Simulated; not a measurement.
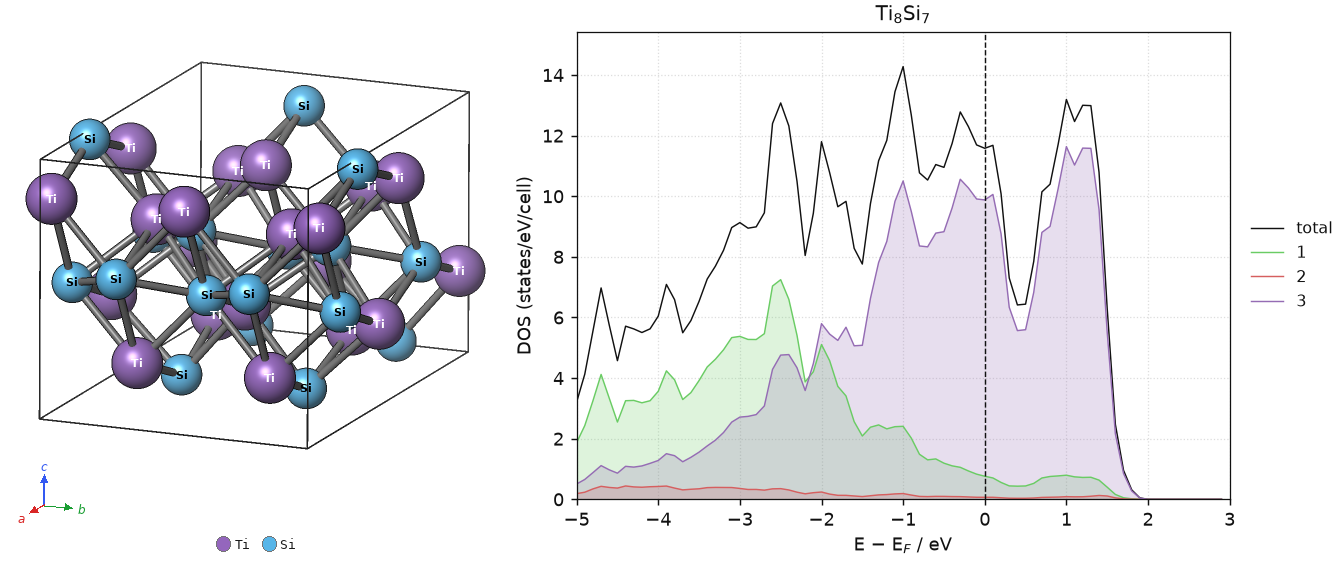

Density of states, beside the structure. Energies are counted from the Fermi level. The partial curves are projected on Löwdin-orthogonalised atomic shells.

System: Ti₈Si₇, space group Cm, 15 atoms in the cell.

Level of theory: DFT PBE, scalar-relativistic, plane waves, PAW, no spin polarisation, 6×6×5 k mesh, 420 eV cutoff, Gaussian smearing of 0.1 eV.

Question: Assign each number in the legend. The candidates: Si 3p, Si 3s, Ti 3d.

Answer: 1 is Si 3p; 2 is Si 3s; 3 is Ti 3d.

Question: Metal or insulator, and how many states lie at the Fermi level?

Answer: It is a metal. The density of states at the Fermi level is about 11 per eV and cell (mean within 0.25 eV), or 0.76 per atom.

The PBE single point behind this (15 atoms in its input) needed 64 s of wall time on 4 threads of Intel Xeon at 2.5 GHz (Skylake/Cascade Lake), with a peak memory of 1.1 GiB. The host was shared, so the time is rough. The program was a development build.
